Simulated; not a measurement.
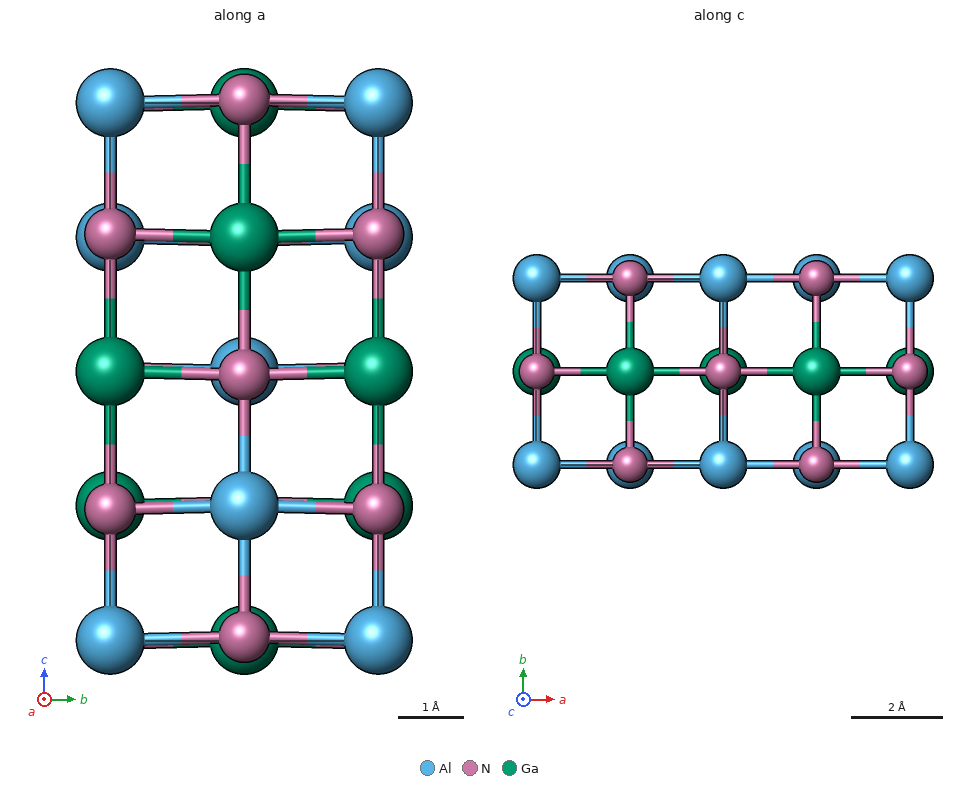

Figure: ball-and-stick view along the a axis and along the c axis. 2×1×1 cells are drawn; the solid outline is the conventional unit cell.

AlGaN₂, space group I4_1/amd (No. 141), a = 4.13 Å, b = 4.13 Å, c = 8.28 Å, α = 90.00°, β = 90.00°, γ = 90.00°.

Run with DFT, PBE, plane waves, PAW and these settings: 420 eV cutoff, k-points about 0.27 Å⁻¹ apart, Fermi-Dirac smearing of 0.02 eV, no spin polarisation.

Predict the gap.

Answer. A semiconductor at this level, with a gap of 2.14 eV, indirect; the smallest direct gap is 2.32 eV.

What pressure does the calculation give for this cell?

Answer. The computed pressure is 7.4 GPa (compressed: it would expand).

Starting structure: a structure type filled with these elements by a generator (whether the compound takes this form wasn't checked). Earlier steps of the study, as a rule a relaxation of our own, may have changed the cell and positions, so they can lie some per cent off the listed ones. It went into a calculation with the program.

At this level of theory the run's own cell isn't at rest (compressed, at 7 GPa), so its distances can differ from those at equilibrium, the more so the softer the solid.

Run time: the PBE band structure behind this (8 atoms in its input) took 5 s of wall time on 2 threads of AMD EPYC 7R13 (Zen 3), with a peak memory of 0.64 GiB. Launch command: `dft run input.yaml --threads 2 --pin off --max-ram 20275MiB --backend cpu --events-out ev --progress --plain --runs-dir out`. The host was shared, so the time is rough. The program was a development build.
